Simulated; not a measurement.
Consider S.

```
S
1.0
     3.76687    0.00000    0.00000
     0.00000    3.76687    0.00000
     0.00000    0.00000    3.10145
S
2
Direct
  0.00000 0.00000 0.00000
  0.50000 0.50000 0.50000
```

Space group I4/mmm; built by placing these elements on a known structure type; computed pressure about −13 GPa in this cell.

All numbers below come from an electronic-structure code, DFT, PAW plane waves, PBE.

What can the converged electron localisation function tell about the bonding?

S–S (3.08 Å): the ELF peaks at about 0.85 in the valence shell of S, 0.8 Å from its nucleus, and drops to about 0.20 between the two atoms.

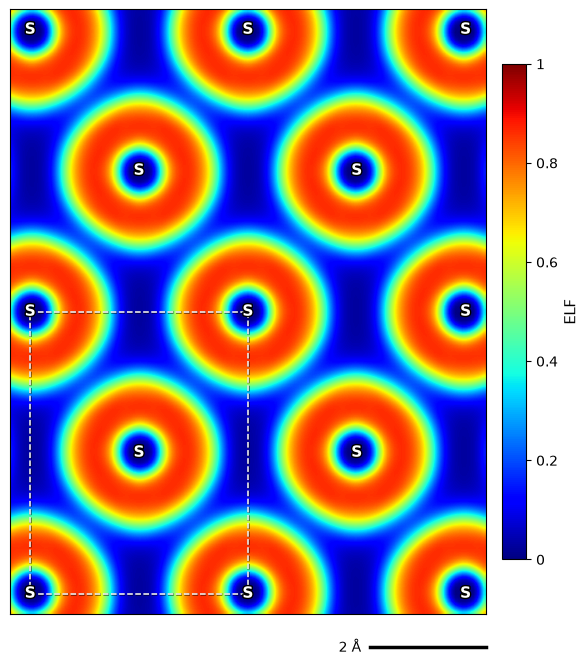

Computed electron localisation function on the (101) plane of the conventional cell. 

Run time: the run behind this took 9 s of wall time on one thread (processor not recorded). The program was a development build.
